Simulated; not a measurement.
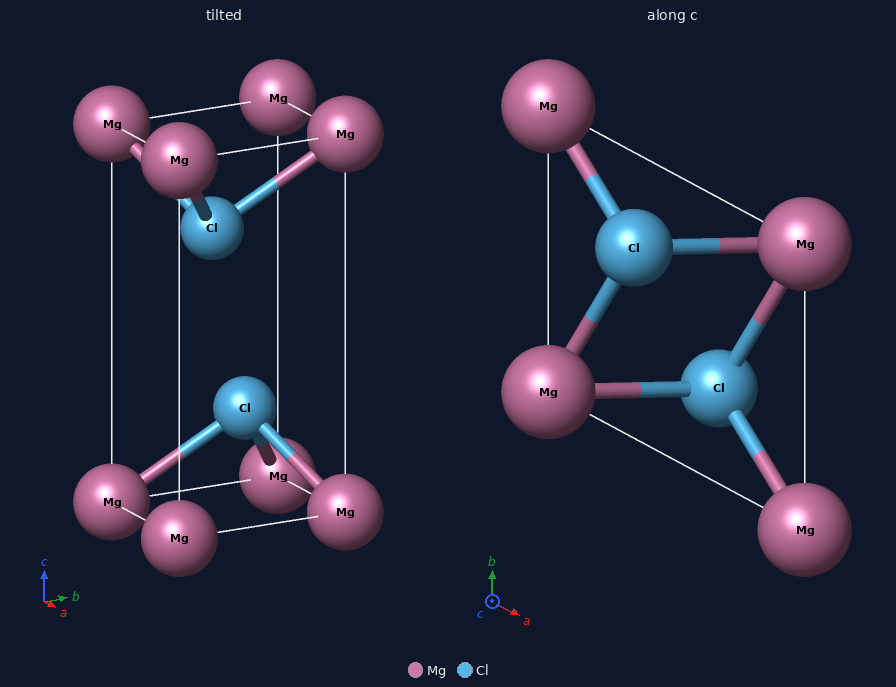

We look at a ball-and-stick model of the crystal slightly off an axis and along the c axis. One unit cell is framed, with atoms on its boundary repeated.

MgCl₂, a = 3.623 Å, b = 3.559 Å, c = 5.829 Å, α = 90.00°, β = 90.00°, γ = 118.25°. Strictly the space group is P-1 (No. 2, within 0.01 Å). It is a distorted form of a primitive hexagonal structure, space group P-3m1 (No. 164) within 0.25 Å: cadmium iodide (CdI₂, 1T) type. The structure was taken from a structure type filled with these elements by a generator (whether the compound takes this form wasn't checked). The cell was then strained or its atoms displaced on purpose. An electronic-structure calculation with the program was run on it.

This one geometry was computed with an electronic-structure code (DFT, plane waves, PAW) at three levels of theory: PBE, HSE06 and r2SCAN.

How does the band gap change with the level of theory?

PBE: a gap of 5.54 eV, direct; r2SCAN: a gap of 6.39 eV, direct; HSE06: a gap of 6.93 eV, direct.

Collect the results in a table.

| level | cutoff (eV) | k-mesh of the run's cell | gap (eV) | pressure (GPa) |
| --- | --- | --- | --- | --- |
| PBE | 420 | 12×12×4 | 5.54 | 2.1 |
| HSE06 | 420 | 6×6×4 | 6.93 | 0.9 |
| r2SCAN | 500 | 12×12×4 | 6.39 | 0.8 |

Gaps are taken on the k-mesh, the band path or extra points of each run.

Wall times with 3 atoms in the input: PBE single point, 4 s; r2SCAN single point, 10 s; HSE06 single point, 39 s. They ran on 4 threads of Arm Neoverse V2. Launch command: `dft run input.yaml --threads 4 --pin off --max-ram 3686MiB --backend cpu --events-out ev --progress --plain --runs-dir out`. The times give a sense of scale, and aren't a controlled comparison. The hosts were shared, and the program was a development build.
